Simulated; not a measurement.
# Single-point calculation, with input and output: LaVO3

The run: single-point calculation of LaVO3 (5 atoms in the cell). Method and program: DFT, PBE, plane waves, norm-conserving potentials, spin-orbit coupling, Ueff = 3.25 eV on V d.

The structure was built on a prototype by a generator; it need not be a known phase.

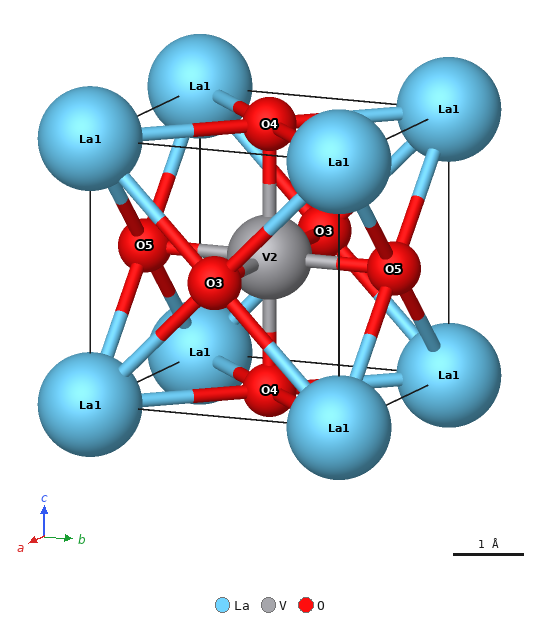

The structure (ball-and-stick view of the cell of the calculation, seen slightly off an axis; atoms are numbered from 1 in the order of the input). An atom can appear more than once, as a periodic image.

Input file:
```yaml
crystal:
  lattice:
    - [3.9352381704, 0.0, 0.0]
    - [0.0, 3.9352381704, 0.0]
    - [0.0, 0.0, 3.9352381704]
  atoms:
    - { symbol: La, position: [0.0, 0.0, 0.0] }
    - { symbol: V, position: [0.5, 0.5, 0.5], spin: 1.63, spin_axis: [0, 0, 1] }
    - { symbol: O, position: [0.0, 0.5, 0.5] }
    - { symbol: O, position: [0.5, 0.5, 0.0] }
    - { symbol: O, position: [0.5, 0.0, 0.5] }
kpoints:
  mp_grid: { grid: [8, 8, 8] }
hamiltonian:
  xc: pbe
  hubbard: { sites: [{ species: V, l: d, u_eff: 3.25 }] }
  pseudopotentials: { kind: nc, accuracy: standard }
scf:
  occupations: { method: gaussian, width: 0.05 }
  lower_state_search: "off"
  mixing: { preconditioner: kerker_dos }
output:
  forces: true
  eigenvalues: true
  stress: true
magnetization:
  noncollinear: true
  spin_orbit: true
```

Launched with:
```bash
dft run input.yaml --threads 8 --pin off --max-ram 14336MiB --backend cpu --events-out ev --progress --plain --runs-dir out
```

The program's output:
```
Error: inconsistent input (magnetization.spin_orbit, hamiltonian.pseudopotentials.kind): true requires a fully-relativistic hamiltonian.pseudopotentials.kind (nc_fr or paw_fr), or kind: all_electron without datasets and paw, which then solves Dirac's equation on LAPW. paw_fr resolves this project's PAW files (source: dft) by j as it reads them
```

What the run reported:

- outcome: refused by the program
- space group (tolerance 0.01 Å): Pm-3m (221)
- hardware: 8 threads of Intel Xeon (Granite Rapids), 32 GiB of memory available, shared host

The program refused the input: “inconsistent input (magnetization.spin_orbit, hamiltonian.pseudopotentials.kind): true requires a fully-relativistic hamiltonian.pseudopotentials.kind (nc_fr or paw_fr), or kind: all_electron without datasets and paw, which then solves Dirac's equation on LAPW …”

Run time: the run behind this (5 atoms in its input) lasted 0.02 s of wall time on 8 threads of Intel Xeon 6975P-C (Granite Rapids). The machine was shared, and the program was a development build.
